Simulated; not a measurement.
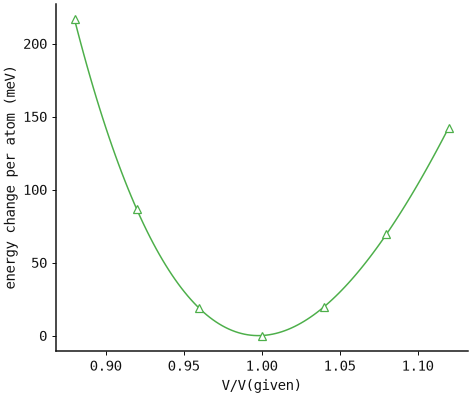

The figure shows the energy change per atom against V/V(given) for Ir, space group Fd-3m (No. 227).

The given structure:
```
Ir
1.0
     0.00000    2.79540    2.79540
     2.79540    0.00000    2.79540
     2.79540    2.79540    0.00000
Ir
2
Direct
  0.12500 0.12500 0.12500
  0.87500 0.87500 0.87500
```

Calculation: plane-wave DFT, scalar-relativistic PAW made under PBE with cores redone for the functional, no dispersion; the given relaxed cell is scaled uniformly, energy at zero smearing counts from the unscaled cell, pressure at the given Fermi-Dirac smearing is positive in compression. Level: revPBE, no spin polarisation.

wave cutoff 420 eV; smearing width 0.1 eV; k mesh 11×11×11.

V(given) is 21.84 Å³/atom.

From this curve and the settings, what does the calculation give for the pressure at the same points?

The pressure falls from 30.76 GPa at V/V(given) 0.88 to −14.88 GPa at 1.12, and changes sign near 1.00.

```json
{"V/V(given)": "0.88", "pressure (GPa)": "30.76"}
{"V/V(given)": "0.92", "pressure (GPa)": "17.93"}
{"V/V(given)": "0.96", "pressure (GPa)": "7.83"}
{"V/V(given)": "1.00", "pressure (GPa)": "-0.10"}
{"V/V(given)": "1.04", "pressure (GPa)": "-6.30"}
{"V/V(given)": "1.08", "pressure (GPa)": "-11.14"}
{"V/V(given)": "1.12", "pressure (GPa)": "-14.88"}
```

Cost: 7 timed runs behind this (revPBE equation of state; inputs of 2 atoms) needed 1.2 to 2 s of wall time each (median 1.3 s), on 2 threads of Intel Xeon Platinum 8488C (Sapphire Rapids). The hosts were shared, so the times are rough. The program was a development build.
